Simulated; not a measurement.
```yaml
crystal:
  lattice:
    - [-2.27128, 2.27128, 0.00000]
    - [2.27128, 0.00000, 2.27128]
    - [9.08510, 9.08510, -9.08510]
  atoms:
    - { symbol: Co, position: [0.33333, 0.66667, 0.66667] }
    - { symbol: Co, position: [0.66667, 0.33333, 0.33333] }
    - { symbol: Co, position: [0.00000, 0.00000, 0.00000] }
    - { symbol: O, position: [0.66667, 0.33333, 0.70833] }
    - { symbol: O, position: [0.00000, 0.00000, 0.37500] }
    - { symbol: O, position: [0.33333, 0.66667, 0.04167] }
    - { symbol: Co, position: [0.66667, 0.33333, 0.83333] }
    - { symbol: Co, position: [0.00000, 0.00000, 0.50000] }
    - { symbol: Co, position: [0.33333, 0.66667, 0.16667] }
    - { symbol: O, position: [0.00000, 0.00000, 0.87500] }
    - { symbol: O, position: [0.33333, 0.66667, 0.54167] }
    - { symbol: O, position: [0.66667, 0.33333, 0.20833] }
```

Space group F-43m; started from the zincblende prototype, which need not be the ambient phase; computed pressure about −3 GPa in this cell; spin-polarised.

All numbers below come from DFT r2SCAN, scalar-relativistic, plane waves, PAW.

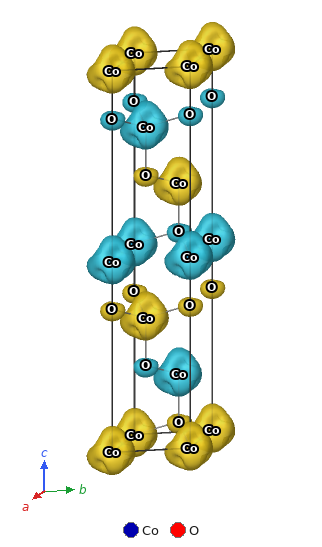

CoO. Isosurfaces of the spin density at +0.1 (yellow) and −0.1 e/Å³ (cyan), seen slightly off an axis. Sticks mark near contacts.

The density is the valence pseudo-density of a PAW calculation; it isn't the true density close to the nuclei.

Where is the spin, and how is it ordered?

Answer. The spin density sits on Co: +2.3 μB (×3) and −2.3 μB (×3) in one cell of 12 atoms, with smaller moments on other sites: O (±0.13 μB): antiferromagnetic in this solution, which needn't be the ground state, with some nearest magnetic neighbours parallel and some opposed. The cell of the calculation (4 atoms) carries 0.0 μB of net spin moment.

Cost: the r2SCAN single point behind this (4 atoms in its input) needed 42 s on 2 threads of Arm Neoverse V2, with a peak memory of 0.66 GiB. The command was `dft run input.yaml --threads 2 --pin off --max-ram 2662MiB --backend cpu --events-out ev --progress --plain --runs-dir out`. The host was shared, and the program was a development build.
